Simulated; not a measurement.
Co

```
Co
1.0
     4.39753    0.00000    0.00000
     0.00000    4.39753    0.00000
     0.00000    0.00000    4.39753
Co
8
Direct
  0.00000 0.00000 0.00000
  0.50000 0.50000 0.50000
  0.25000 0.00000 0.50000
  0.75000 0.00000 0.50000
  0.50000 0.25000 0.00000
  0.50000 0.75000 0.00000
  0.00000 0.50000 0.25000
  0.00000 0.50000 0.75000
```

Space group Pm-3n; set up as Co, A15; a generated structure, not necessarily the stable one; spin-polarised.

The calculation used an electronic-structure code, DFT, PBEsol, plane waves (420 eV) with PAW, scalar-relativistic.

Q: What can the converged valence pseudo-density, electron localisation function and spin density tell about the bonding?

A: Co–Co (2.20 Å): the density is about 0.51 e/Å³ at the midpoint; the ELF is about 0.20 at the midpoint: no shared electron pair shows on this line.
Co–Co (2.46 Å): the density is about 0.36 e/Å³ at the midpoint; the ELF is about 0.25 at the midpoint (no localised pair shows between them).
The largest spin moments sit on Co: +1.7 μB (×8) in one cell of 8 atoms: parallel main moments (a ferromagnetic arrangement) in this solution. The cell of the calculation (8 atoms) carries 13.4 μB of net spin moment.

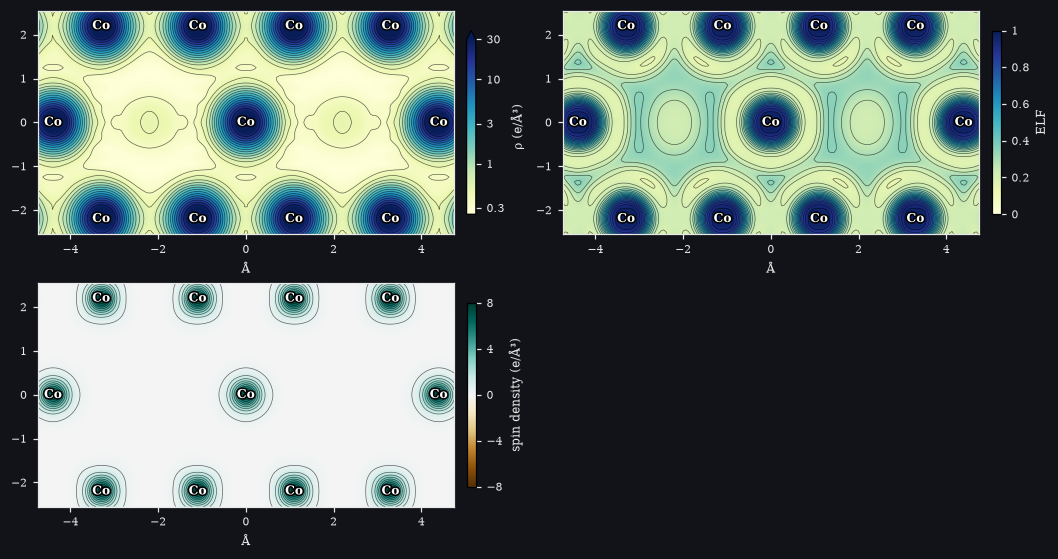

Computed valence pseudo-density, electron localisation function and spin density on the (010) plane of the conventional cell, in this order. 

Time and hardware: the run behind this (8 atoms in its input) needed 16 s on 4 threads of Arm Neoverse V2, with a peak memory of 0.74 GiB. The command was `dft run input.yaml --threads 4 --pin off --max-ram 8192MiB --backend cpu --events-out ev --progress --plain --runs-dir out`. The host was shared, so the time is rough. The program was a development build.
